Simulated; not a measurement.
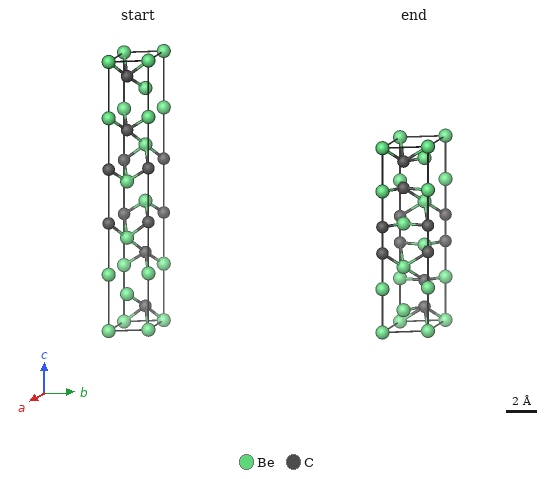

The structure of crystalline Be3C2 (built on the tetradymite_166 type) (coarse preliminary run) before (left) and after (right) a relaxation, at one scale.

The picture is a ball-and-stick view of the conventional cell (3 times the calculation's cell), seen slightly off an axis. Lengths and directions refer to the drawn axes.

Case: tetradymite type (R-3m, No. 166).

Method: DFT r2SCAN, scalar-relativistic, plane waves, PAW.

Input file:
```yaml
crystal:
  lattice:
    - [1.3375654257, 0.7722437586, 6.2002942355]
    - [-1.3375654257, 0.7722437586, 6.2002942355]
    - [0.0, -1.5444875171, 6.2002942355]
  atoms:
    - { symbol: Be, position: [0.0, 0.0, 0.0] }
    - { symbol: Be, position: [0.2095, 0.2095, 0.2095] }
    - { symbol: Be, position: [0.7905, 0.7905, 0.7905] }
    - { symbol: C, position: [0.4, 0.4, 0.4] }
    - { symbol: C, position: [0.6, 0.6, 0.6] }
basis:
  ecutwfc: 500
kpoints:
  mp_grid: { grid: [6, 6, 6] }
hamiltonian:
  xc: r2scan
scf:
  occupations: { method: gaussian, width: 0.1 }
  lower_state_search: "off"
output:
  forces: true
  stress: true
  eigenvalues: true
relax:
  adjacent_minimum: "off"
  f_tol: 0.04
  max_steps: 70
  cell: { stress_tol: 0.4 }
```

Run as
```bash
dft run input.yaml --threads 1 --pin off --max-ram 2560MiB --backend cpu --events-out ev --progress --plain --runs-dir out
```

Q: Summarise the run.

A: The largest moves relative to the cell, 0.36 Å, are those of C4 and C5. C4 goes along +c. Largest moves by element: C 0.36 Å, Be 0.32 Å. The volume changes by −10.2 %, with a = b 2.675 → 3.064 Å (+14.5 %), c 18.601 → 12.737 Å (−31.5 %). Near-neighbour distances that change, for instance: C4–C5 3.720 → 1.829 Å, Be1–C4 1.981 → 2.142 Å, Be2–C5 1.875 → 1.769 Å. Among the angles between lasting bonds that change: Be3–C4–Be3 91.0° → 119.9°, C4–Be3–C4 91.0° → 119.9°, Be1–C4–Be3 175.8° → 147.1°. The space group stays R-3m (No. 166). Over 14 accepted moves (19 points after the start) the energy falls by 628 meV per atom. The largest force component goes from 2.7 to 0.0017 eV/Å. The pressure goes from −2.63 to 0.04 GPa. The line search rejected the trial steps at points 10, 12, 17 of the run, counted from 0. The SCF was repeated twice at an unchanged geometry on a basis and grid sized afresh for the cell, which shifted the energy by 1.0 meV per atom at most. Cost: 59 s on 1 thread of Arm Neoverse V2 (shared host), peak memory 0.39 GiB.
